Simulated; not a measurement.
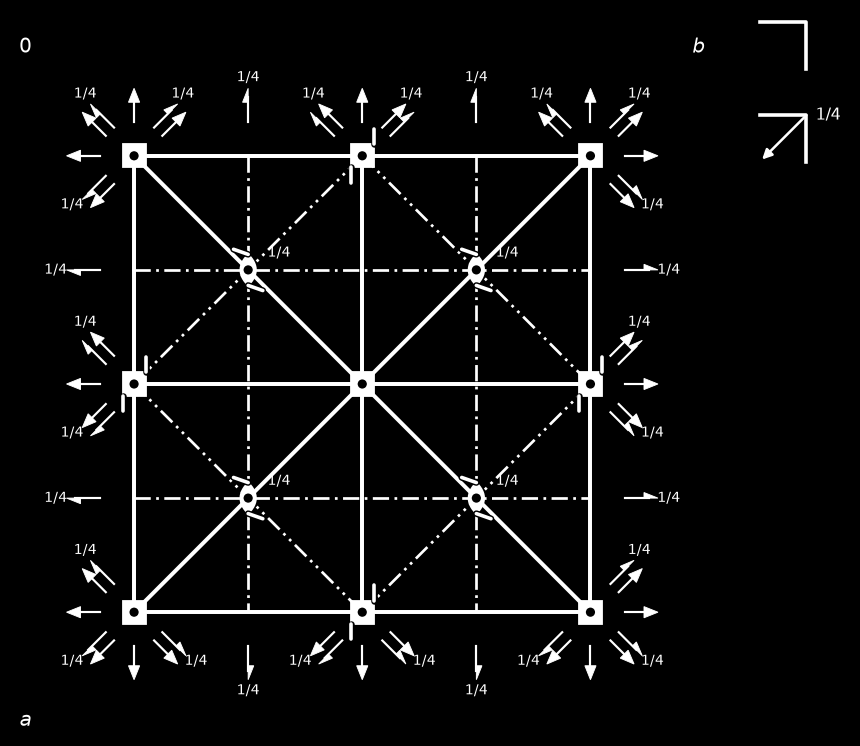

Symmetry elements of a space group, projected down c, computed from the operations of a computed or model structure of composition Ba2CdS3, which need not be its known form.

Symbols follow the International Tables: origin at the upper left, the third axis towards the viewer; heavy, dashed, dotted, dash-dotted and dash-dot-dot lines are mirror, in-plane glide, out-of-plane glide, diagonal (n; with arrows d) and double (e) glide planes seen edge on; arrows at the rim are 2 (full head) and 2₁ (half head) axes in the plane; the corner sign is a plane parallel to the page; fractions are heights. Handed screw axes carry their printed symbol instead of tails.

> Give the Hermann–Mauguin symbol and number.

No. 139, I4/mmm; body-centred tetragonal, point group 4/mmm, 32 general positions a cell.

> List the elements shown.

4₂ axes along c at (0, 1/2), (1/2, 0); 4 axes along c at (0, 0), (1/2, 1/2); 2₁ axes along c at (1/4, 1/4), (1/4, 3/4), (3/4, 1/4), (3/4, 3/4); inversion centres at (0, 0), (0, 1/2), (1/4, 1/4; c height 1/4), (1/4, 3/4; c height 1/4), (1/2, 0), (1/2, 1/2), (3/4, 1/4; c height 1/4), (3/4, 3/4; c height 1/4); mirror planes holding c and [1 1 0] or [−1 1 0]; e glide planes holding c and [1 1 0] or [−1 1 0]; mirror planes normal to a, at x = 0, 1/2; n glide planes normal to a, at x = 1/4, 3/4; mirror planes normal to b, at y = 0, 1/2; n glide planes normal to b, at y = 1/4, 3/4; a mirror plane normal to c at height 0; an n glide plane normal to c at height 1/4; 2 axes along [1 1 0] at heights 0, 1/4; 2 axes along [−1 1 0] at heights 0, 1/4; 2 axes along a at height 0; 2 axes along b at height 0; 2₁ axes along [1 1 0] at heights 0, 1/4; 2₁ axes along [−1 1 0] at heights 0, 1/4; 2₁ axes along a at height 1/4; 2₁ axes along b at height 1/4. Heights repeat every half period; positions are (a, b) fractions, modulo 1.
